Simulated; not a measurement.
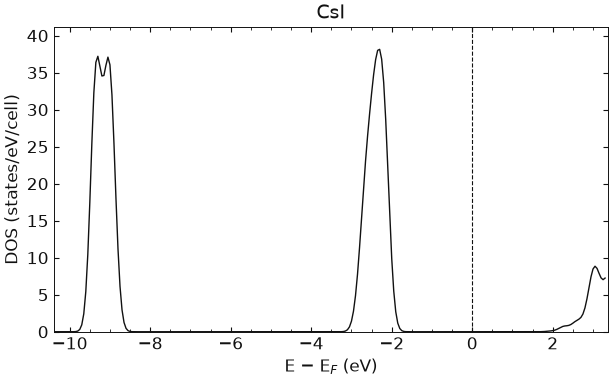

Density of states. Energies are counted from the Fermi level. The curve is built from the levels of the k mesh with Gaussians 0.3 eV wide, which also blur the band edges.

Structure: CsI, space group P6_3mc (No. 186), 8 atoms in the cell, 4H polytype type.

Level of theory: DFT, r2SCAN+rVV10, plane waves, PAW, no spin polarisation, 6×6×2 k mesh, Fermi-Dirac smearing of 0.03 eV.

> Metal or insulator, going by the density of states?

There is a gap; over the k points computed it is 4.01 eV (direct among those points).

> How wide is the upper valence band?

The upper group of valence states starts about 0.8 eV under the valence-band top (which lies at −2.0 eV on this axis), with a gap beneath it; it holds about 24 electrons a cell.

Spin-orbit coupling is left out, which matters for I.

The r2SCAN+rVV10 single point behind this (8 atoms in its input) took 39 s (wall time) on 4 threads of Arm Neoverse V2, with a peak memory of 2.5 GiB. The host was shared with other jobs. The program was a development build.
